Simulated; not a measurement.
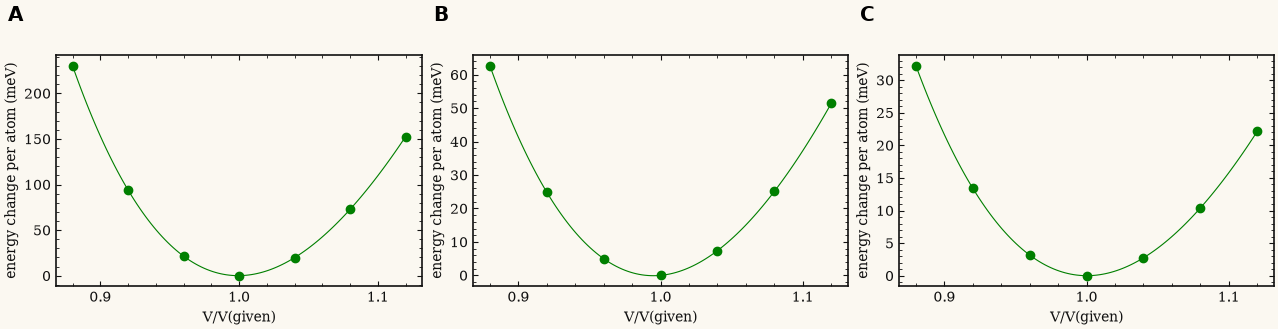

Each panel shows the energy change per atom against V/V(given) for one of these solids: Lu, P6_3/mmc (No. 194), 29.7 Å³/atom; Re, Pm-3m (No. 221), 17.9 Å³/atom; Sr, P6_3/mmc (No. 194), 56.4 Å³/atom.

How it was computed, with an electronic-structure code: plane-wave DFT, scalar-relativistic PAW made under PBE with cores redone for the functional, no dispersion; the given relaxed cell is scaled uniformly, energy at zero smearing counts from the unscaled cell, pressure at the given Fermi-Dirac smearing is positive in compression. Level: BLYP, no spin polarisation.

**Which panel belongs to which solid?**

A is Re (energy change per atom from 0 meV to 230 meV, V0 17.92 Å³/atom, B0 230 GPa); B is Lu (energy change per atom from 0.00 meV to 62.64 meV, V0 29.57 Å³/atom, B0 42.4 GPa); C is Sr (energy change per atom from 0.00 meV to 32.18 meV, V0 56.42 Å³/atom, B0 10.4 GPa).

Cost: 21 timed runs behind this (BLYP equation of state) needed 0.94 to 38 s of wall time each (median 2.7 s), on 2 threads of Intel Xeon 6975P-C (Granite Rapids) or Intel Xeon Platinum 8259CL (Skylake/Cascade Lake), where recorded. Some hosts were shared with other jobs. The program was a development build.
